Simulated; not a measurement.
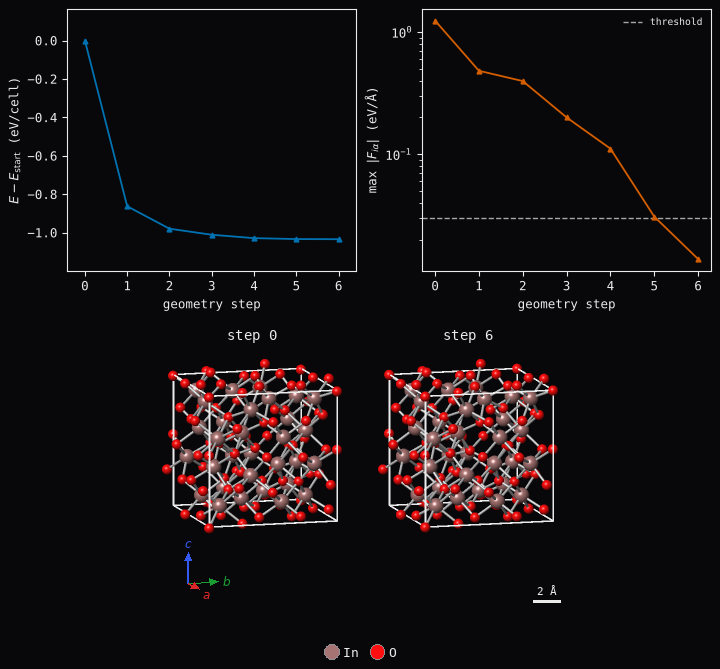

First and last geometry of a relaxation of a defect cell of composition In₃₁O₄₈, with the history of the run. The picture is a ball-and-stick view of the cell of the calculation (origin shifted), seen slightly off an axis.

These are results of DFT, PBEsol, PAW, plane waves, not measurements. Settings: plane-wave cutoff 420 eV; k-point mesh 1 × 1 × 1; mesh shifted by (0.25, 0.25, 0.25); collinear spin; atoms relaxed in a fixed cell; force threshold 0.03 eV/Å; at most 80 steps.

Question: What do the curves and the structures tell?

Answer: It converged. The largest move is that of an O atom, 0.28 Å along [2 −2 −3]. By element the largest moves are O 0.28 Å, In 0.08 Å. The lattice vectors keep their values. Some distances before and after: In–O 2.272 → 2.129 Å, In–O 2.206 → 2.096 Å, In–O 2.213 → 2.126 Å, In–O 2.231 → 2.153 Å. Bond angles that change, for instance: O–In–O 78.0° → 92.6°, O–In–O 78.5° → 92.5°, O–In–O 79.9° → 92.2°. After 6 geometry steps the energy has fallen by 1.034 eV per cell of the calculation. Largest force component: 1.2 eV/Å at the start, 0.014 eV/Å at the end.

```csv
step,"E − E(0), meV/atom","largest force component, eV/Å"
0,0.00,1.2368
1,-10.92,0.4814
2,-12.40,0.3965
3,-12.80,0.2000
4,-13.02,0.1111
5,-13.08,0.0309
6,-13.09,0.0139
```

Run time: the PBEsol relaxation behind this (79 atoms in its input) took 8.9 s (wall time) on one NVIDIA GB200 GPU, with 8 threads of Arm Neoverse V2. The command was `dft run in.yaml --threads 8 --pin off --max-ram 118750MiB --runs-dir r --events-out ev --progress --plain --backend cuda --devices 0, --max-vram 170GiB`. The host was shared with other jobs. The program was a development build.
